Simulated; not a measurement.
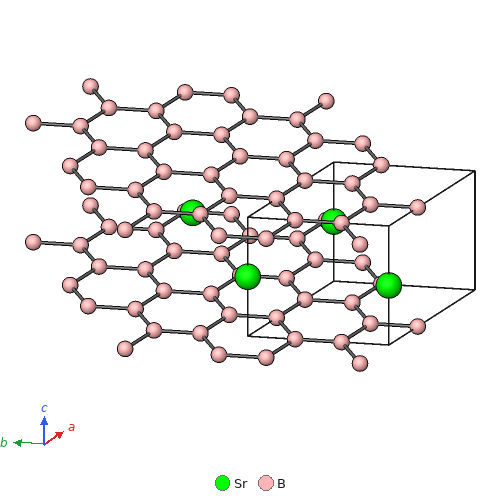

SrB₆ (space group P6/mmm, No. 191): coordinates from a relaxation with DFT PBE+D3(BJ), scalar-relativistic, plane waves, PAW; the starting structure was generated, so it need not be a known form of this composition.

Bonds are taken as B–B below 1.9 Å; Sr is left out of the net, as the electropositive filling of the structure. Simplification: prune 0- and 1-connected atoms, fold 2-connected ones into links.

> What kind of net remains, and which atoms are its nodes?

A uninodal 3-connected, two-periodic (layers) net: B is a 3-connected node.

> Does the net have a name?

It is the hcb net, known from graphene.

> How do the layers lie?

The layers lie parallel to (001).

> How many nodes does the smallest cycle have?

Six.

> Give the first ten terms of the coordination sequence (nodes one, two, three … edges away).

B: 3, 6, 9, 12, 15, 18, 21, 24, 27, 30.

The simplified net, drawn on the atoms' positions. Nodes are coloured by element. One layer is drawn. Edges to nodes outside the piece are drawn as stubs.

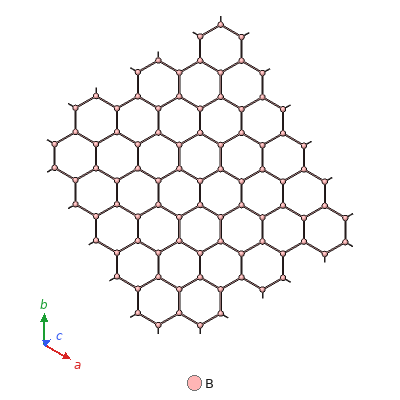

The PBE+D3(BJ) cell relaxation behind this (7 atoms in its input) needed 44 s (wall time) on one thread of Intel Xeon Platinum 8259CL (Skylake/Cascade Lake), with a peak memory of 0.5 GiB. Command: `dft run input.yaml --threads 1 --pin off --max-ram 2048MiB --backend cpu --events-out ev --progress --plain --runs-dir out`. The host was shared with other jobs. The program was a development build.
